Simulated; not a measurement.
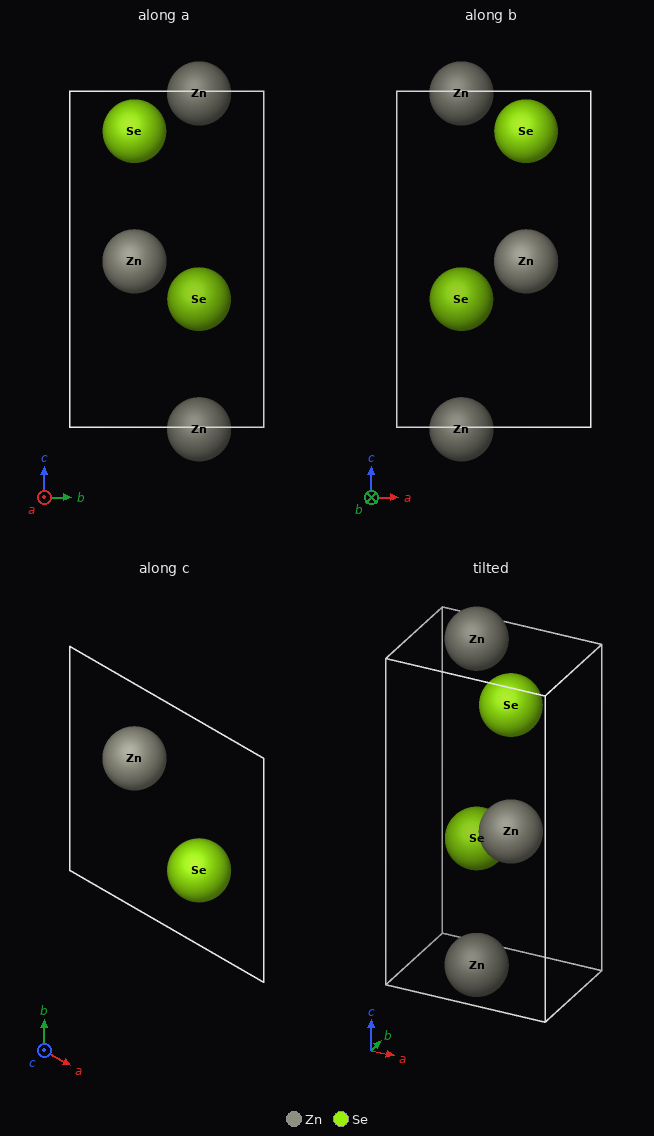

Structure drawing (spheres-only), viewed along the a axis, along the b axis, along the c axis and slightly off an axis. The edges of the conventional unit cell are marked.

Lattice parameters: a = 4.239 Å, b = 4.239 Å, c = 6.357 Å, α = 90.00°, β = 90.00°, γ = 120.00°.

From the views, write a table of Wyckoff sites, with free fractional coordinates to two decimals.

Answer. Space group P6_3mc (No. 186).
| atom | site | x | y | z |
| --- | --- | --- | --- | --- |
| Zn | 2b | 0.3333 | 0.6667 | 0.99 |
| Se | 2b | 0.3333 | 0.6667 | 0.38 |

Starting structure: a structure type filled with these elements by a generator (whether the compound takes this form wasn't checked). The cell was then strained or its atoms displaced on purpose. The program was used for an electronic-structure calculation on it.

At this level of theory the cell isn't at rest (stretched, at -4 GPa), so its distances can differ from those at equilibrium, the more so the softer the solid.

Run time: the r2SCAN single point behind this (4 atoms in its input) took 11 s on 4 threads (processor not recorded). The program was a development build.
